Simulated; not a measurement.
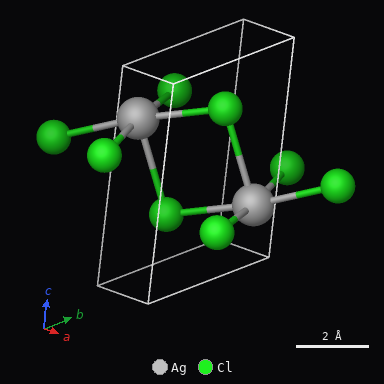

The crystal in a ball-and-stick representation, seen slightly off an axis. The frame is the simulation cell; atoms at its boundary are shown with their periodic copies. Some atoms of the next cells are drawn as well.

Calculation details: unnamed code, DFT, PAW plane waves, r2SCAN, spin-orbit; a basis cut at 500 eV, a 5×5×5 mesh of k-points, Fermi-Dirac smearing of 0.1 eV, no moments seeded, so the run stays non-magnetic, spinor wavefunctions.

### What does a Bader analysis give?

Ag +0.60 e; Cl -0.60 e.

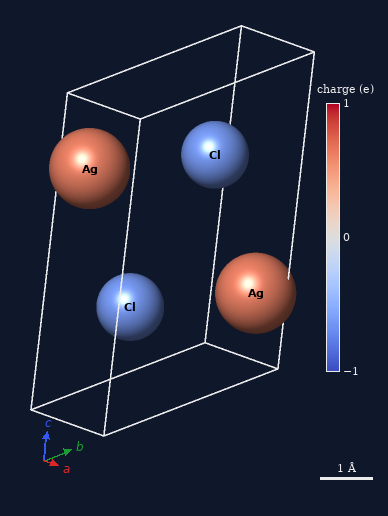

The atoms coloured by those charges.

Its origin is a generated cell, made by putting these elements into a known structure type (the compound may or may not exist in this form). The structure drawn was relaxed with the program, DFT, PAW plane waves, r2SCAN, spin-orbit.

The run behind this (4 atoms in its input) took 4.8 min (wall time) on 2 threads (processor not recorded). Command: `dft run input.yaml --threads 2 --pin off --max-ram 3584MiB --backend cpu --events-out ev --progress --plain --runs-dir out`. The program was a development build.
